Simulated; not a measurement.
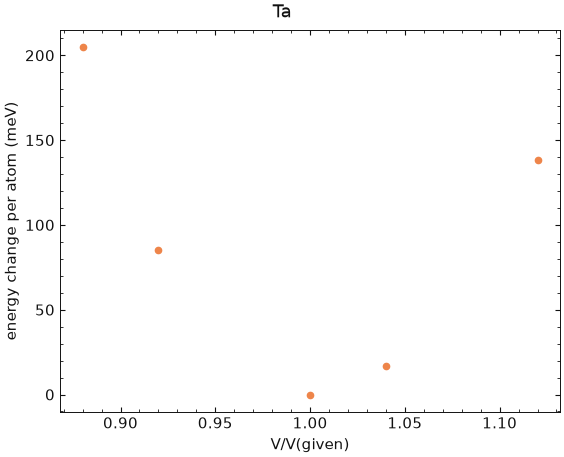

The plot gives the computed energy change per atom against V/V(given) for Ta, space group P6_3/mmc (No. 194).

Cell as given: a = 2.836 Å, b = 2.836 Å, c = 5.076 Å, α = 90.00°, β = 90.00°, γ = 120.00°; 2 atoms.

Method: plane-wave DFT, scalar-relativistic PAW made under PBE with cores redone for the functional, no dispersion; the given relaxed cell is scaled uniformly, energy at zero smearing counts from the unscaled cell, pressure at the given Fermi-Dirac smearing is positive in compression. Level: LDA, no spin polarisation.

```csv
setting,value
wave cutoff,420 eV
smearing width,0.1 eV
k mesh,14×14×7
```

V(given) is 17.67 Å³/atom.

The points at V/V(given) 0.96 and 1.08 are left out of the plot. What values does the calculation give there?

| V/V(given) | energy change per atom (meV) |
| --- | --- |
| 0.96 | 20 |
| 1.08 | 65 |

Time and hardware: 7 timed runs behind this (inputs of 2 atoms) needed 1.1 to 1.8 s of wall time each (median 1.5 s), on 2 threads of Arm Neoverse V2. The hosts were shared, so the times are rough. The program was a development build.
